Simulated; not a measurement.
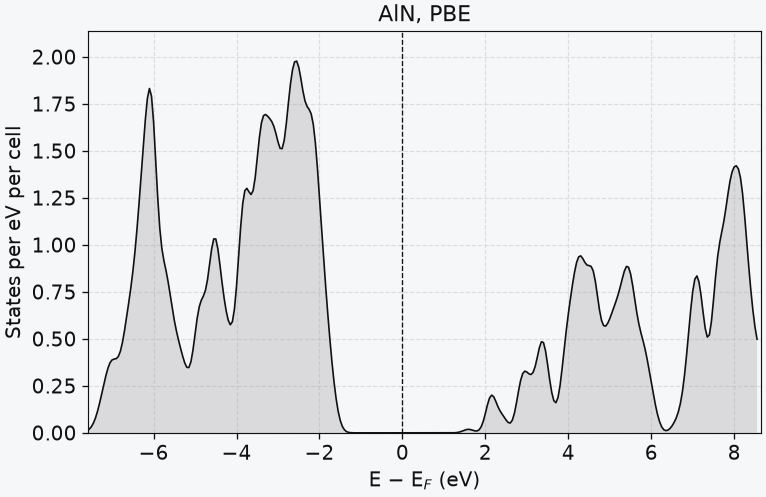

Density of states. Energies are counted from the Fermi level. The curve is built from the levels of the k mesh with Gaussians 0.3 eV wide, which also blur the band edges.

Structure: AlN, space group R3m (No. 160), 2 atoms in the cell, zincblende type, epitaxial (111) strain +2.0%.

Computed with an electronic-structure code: DFT, PBE, plane waves, PAW, no spin polarisation, 10×10×10 k mesh, 420 eV cutoff, Fermi-Dirac smearing of 0.02 eV.

**Is there a gap at the Fermi level, and how wide?**

There is a gap; over the k points computed it is 3.16 eV (indirect; the smallest direct gap is 3.74 eV).

The PBE single point behind this (2 atoms in its input) needed 1.1 s (wall time) on 2 threads of AMD EPYC 7R13 (Zen 3), with a peak memory of 0.43 GiB. The host was shared, and the program was a development build.
